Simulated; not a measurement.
System: HfSiO$_{4}$.

Input

```
crystal:
  lattice:
    - [5.0321402187, 0.0, 0.0964760926]
    - [0.0, 4.7723069552, 0.0]
    - [-0.7667580942, 0.0, 4.9340114173]
  atoms:
    - { symbol: Hf, position: [0.288779097, 0.4817724937, 0.4730116782] }
    - { symbol: Hf, position: [0.711220903, 0.9817724937, 0.5269883218] }
    - { symbol: Si, position: [0.8006224161, 0.465866967, 0.0592444393] }
    - { symbol: Si, position: [0.1993775839, -0.034133033, 0.9407555607] }
    - { symbol: O, position: [0.4087608717, 0.8086279514, 0.7313880145] }
    - { symbol: O, position: [0.5912391283, 0.3086279514, 0.2686119855] }
    - { symbol: O, position: [0.6139615765, 0.3250031211, 0.7836831674] }
    - { symbol: O, position: [0.3860384235, 0.8250031211, 0.2163168326] }
    - { symbol: O, position: [0.0710886382, 0.248616775, 0.1220964153] }
    - { symbol: O, position: [0.9289113618, 0.748616775, 0.8779035847] }
    - { symbol: O, position: [0.9123077291, 0.6701126917, 0.3479761089] }
    - { symbol: O, position: [0.0876922709, 0.1701126917, 0.6520238911] }
kpoints:
  mp_grid: { grid: [6, 6, 6] }
  band_path:
    path:
      - [0.0, 0.0, 0.0]
      - [4.277369224699e-19, -0.5, -2.566575488984e-34]
      - [0.5, -0.5, 1.981887198257e-18]
      - [0.5, -4.468131210081e-35, 1.981887198257e-18]
      - [0.0, 0.0, 0.0]
      - [0.5, 1.998798456263e-18, -0.5]
      - [0.5, -0.5, -0.5]
      - [4.277369224699e-19, -0.5, -2.566575488984e-34]
      - [2.374489869484e-17, -0.5, -0.5]
      - [2.374489869484e-17, 1.998798456263e-18, -0.5]
      - [0.0, 0.0, 0.0]
    npoints: 10
hamiltonian:
  xc: pbe
scf:
  occupations: { method: fermi_dirac, width: 0.02 }
  n_extra_bands: 7
output:
  forces: true
  stress: true
  eigenvalues: true
  write_density: true
  write_potential: true
  elf: true
  volumetric_format: npy
```

Below, planes, directions and counts refer to the conventional cell (a = 4.99 Å, b = 4.77 Å, c = 5.03 Å, α = 90.00°, β = 97.73°, γ = 90.00°).

Space group P2₁; a cell that goes back to a database of computed crystals (as listed there, or changed since), not necessarily the ambient phase; started from the monoclinic host prototype, which need not be the ambient phase; computed pressure about 7 GPa in this cell.

All numbers below come from DFT, PBE, plane waves, PAW.

**What can the converged valence pseudo-density and electron localisation function tell about the bonding?**

Hf–O (2.06 Å): ρ at the midpoint is about 0.82 e/Å³; the ELF peaks at about 0.80 in the valence shell of O, 0.6 Å from its nucleus, and drops to about 0.20 between the two atoms: no shared electron pair shows on this line.
Si–O (1.75 Å): ρ at the midpoint is about 0.96 e/Å³; the ELF peaks at about 0.85 between the atoms.
Hf–O (2.11 Å): the density is about 0.71 e/Å³ at the midpoint; the ELF peaks at about 0.85 in the valence shell of O, 0.6 Å from its nucleus, and drops to about 0.20 between the two atoms: no shared electron pair shows on this line.

**Metal or insulator at this level of theory?**

It is gapped, with a Kohn–Sham gap of 2.8 eV on the k-point mesh (the band edges may lie off the mesh, which would make the gap smaller).

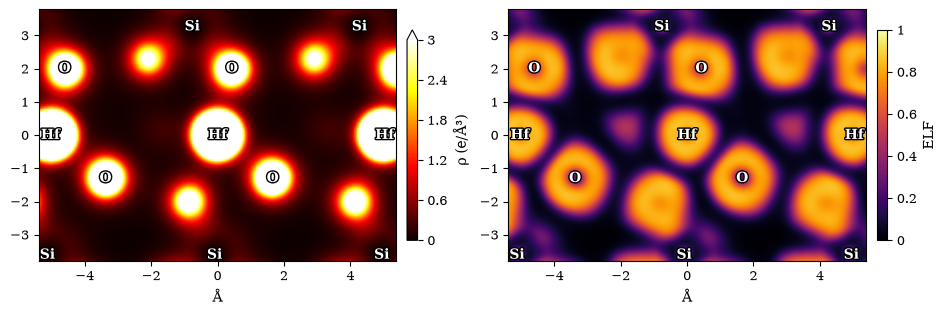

Computed valence pseudo-density and electron localisation function on the (110) plane of the conventional cell, in this order. Atoms just off the plane (O, 0.4 Å away) can leave unmarked features too.

The density is the valence pseudo-density of a PAW calculation; it isn't the true density close to the nuclei.

Timing: the PBE band structure behind this (12 atoms in its input) took 18 s (wall time) on one NVIDIA H100 GPU, with 2 threads of AMD EPYC 7R13 (Zen 3). The machine was shared, and the program was a development build.
